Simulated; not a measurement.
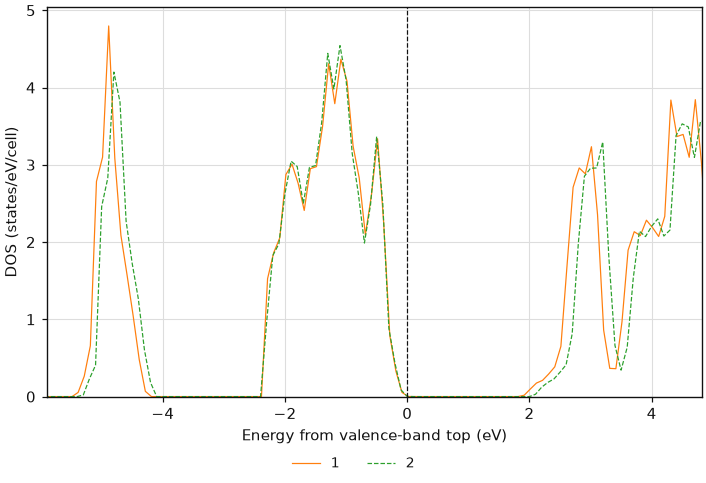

Total densities of states of TlI, space group P-6m2, 2 atoms in the cell, by two methods on the same cell. Each is counted from its own valence-band top.

### Which curve is which? The methods: LDA, PBE.

1 is LDA; 2 is PBE. LDA gives a gap of 1.83 eV and PBE gives a gap of 2.00 eV.

Settings. LDA: DFT LDA, scalar-relativistic, plane waves, PAW, no spin polarisation, 6×6×6 k mesh, 420 eV cutoff, Gaussian smearing of 0.02 eV. PBE: DFT PBE, scalar-relativistic, plane waves, PAW, no spin polarisation, 6×6×6 k mesh, 420 eV cutoff, Gaussian smearing of 0.02 eV.

The structure is an invented one, so it need not be a known or stable phase. Spin-orbit coupling is left out, which matters for Tl and I.

Wall time of the runs with 2 atoms in the input: LDA single point, 25 s; PBE single point, 25 s. They ran on one thread of Arm Neoverse V2. This isn't a like-for-like benchmark. The hosts were shared with other jobs. The program was a development build.
